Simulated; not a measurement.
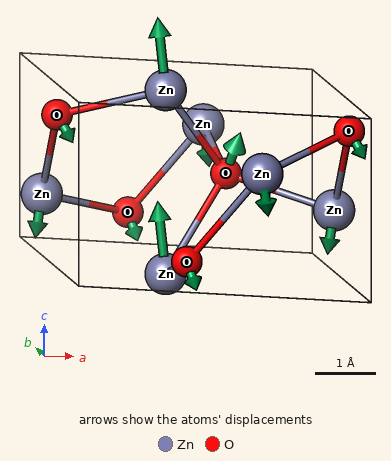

The lowest optical mode of crystalline ZnO (a generated structure), space group P3₂21 (No. 154), at the zone centre. The green arrows are the displacements of the atoms (eigenvector over the root of the mass), of arbitrary overall length and sign. A ball-and-stick model of the cell of the calculation, seen slightly off an axis.

All numbers below come from DFT PBE, scalar-relativistic, plane waves, PAW. Settings: plane-wave cutoff 420 eV; k-point mesh 6 × 6 × 10; occupations fixed; no spin polarisation.

Frequencies are those without the non-analytic (LO–TO) term.

Is the structure stable against all modes at this point?

Answer. Yes: this softest mode has a real frequency, and so have all others here. That speaks for this wave vector alone: the rest of the zone isn't judged here. This is the E mode (doubly degenerate; one member of the set is drawn) at 94 cm⁻¹, the lowest optical level, infrared- and Raman-active by symmetry. It mainly bends the O–Zn bonds; the kinetic energy is shared as Zn 90 %, O 10 %. Its infrared intensity is 1.1 (D/Å)²/amu for the set.

Cost: the PBE phonon run behind this took 41 min of wall time on one thread of Arm Neoverse V1, with a peak memory of 2 GiB. The command was `dft run input.yaml --threads 1 --pin off --max-ram 2560MiB --backend cpu --events-out ev --progress --plain --runs-dir out`. The host was shared, so the time is rough. The program was a development build.
